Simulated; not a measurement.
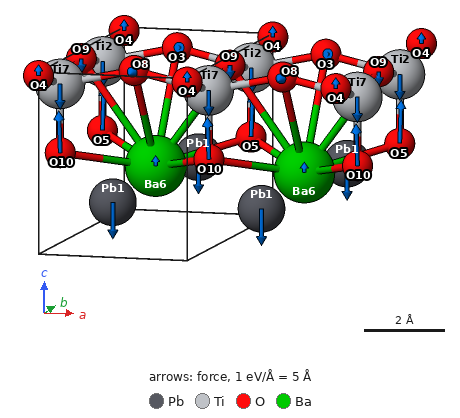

Starting geometry of solid BaTi$_{2}$PbO$_{6}$ (built on the tetragonal perovskite A host type) with the computed forces as blue arrows. A ball-and-stick model of the cell of the calculation, repeated 2 × 1 × 1 with one cell outlined, seen slightly off an axis.

Theory: DFT, r2SCAN, plane waves, PAW.

The input:
```yaml
crystal:
  lattice:
    - [3.8942337406, 0.0, 0.0]
    - [0.0, 7.7781358149, 0.0]
    - [0.0, 0.0, 4.6352657308]
  atoms:
    - { symbol: Pb, position: [0.5, 0.0, 0.3032493427] }
    - { symbol: Ti, position: [0.0, 0.7494914181, 0.873220664] }
    - { symbol: O, position: [0.5, 0.7525837236, 0.9656765763] }
    - { symbol: O, position: [0.0, 0.0, 0.9809173606] }
    - { symbol: O, position: [0.0, 0.746218562, 0.494551392] }
    - { symbol: Ba, position: [0.5, 0.5, 0.3788470933] }
    - { symbol: Ti, position: [0.0, 0.2505085819, 0.873220664] }
    - { symbol: O, position: [0.5, 0.2474162764, 0.9656765763] }
    - { symbol: O, position: [0.0, 0.5, 0.9500949589] }
    - { symbol: O, position: [0.0, 0.253781438, 0.494551392] }
kpoints:
  mp_grid: { grid: [6, 4, 6] }
hamiltonian:
  xc: r2scan
scf:
  occupations: { method: fermi_dirac, width: 0.02 }
relax:
  f_tol: 0.005
  cell: {}
output:
  write_density: true
  write_potential: true
  elf: true
  volumetric_format: npy
```

Command:
```bash
dft run input.yaml --threads 2 --pin off --max-ram 18432MiB --backend cpu --events-out ev --progress --plain --runs-dir out
```

### Is this structure relaxed? If not, where do the atoms go?

It isn't relaxed: the largest force vector, on O atoms, is 0.22 eV/Å. Measured relative to the changing cell, the final displacements run against the starting forces (cosine between the two patterns −0.65). After 9 accepted moves (11 points after the start) the energy has fallen by 0.108 eV per cell of the calculation. Largest force component: 0.22 eV/Å at the start, 0.0022 eV/Å at the end. Pressure: −3.52 GPa at the start and 0.02 GPa at the end. The line search rejected the trial step at point 5 of the run, counted from 0. The SCF was repeated once at an unchanged geometry on a basis and grid sized afresh for the cell, which shifted the energy by 5.3 meV per cell of the calculation at most. The largest move relative to the cell is that of Pb1, 0.14 Å along +c. By element the largest moves are Pb 0.14 Å, Ba 0.14 Å, O 0.13 Å, Ti 0.07 Å. Cell: a 3.894 → 3.929 Å (+0.9 %), b 7.778 → 7.847 Å (+0.9 %), c 4.635 → 4.208 Å (−9.2 %). Volume −7.6 %. Among the contacts that change: Ti2–O5 2.880 → 2.430 Å, Ba6–O8 3.355 → 3.033 Å, Ba6–O9 3.287 → 2.964 Å, Ba6–Ti7 3.579 → 3.435 Å. Among the angles between lasting bonds that change: Ba6–O9–Ba6 72.7° → 83.0°, Ti2–O9–Ti7 159.2° → 167.8°, Ti7–O8–Ti7 155.1° → 163.6°. The space group stays Pmm2 (No. 25).

The r2SCAN relaxation behind this (10 atoms in its input) took 5.6 min (wall time) on 2 threads of AMD EPYC 7R13 (Zen 3), with a peak memory of 1.1 GiB. The machine was shared, and the program was a development build.
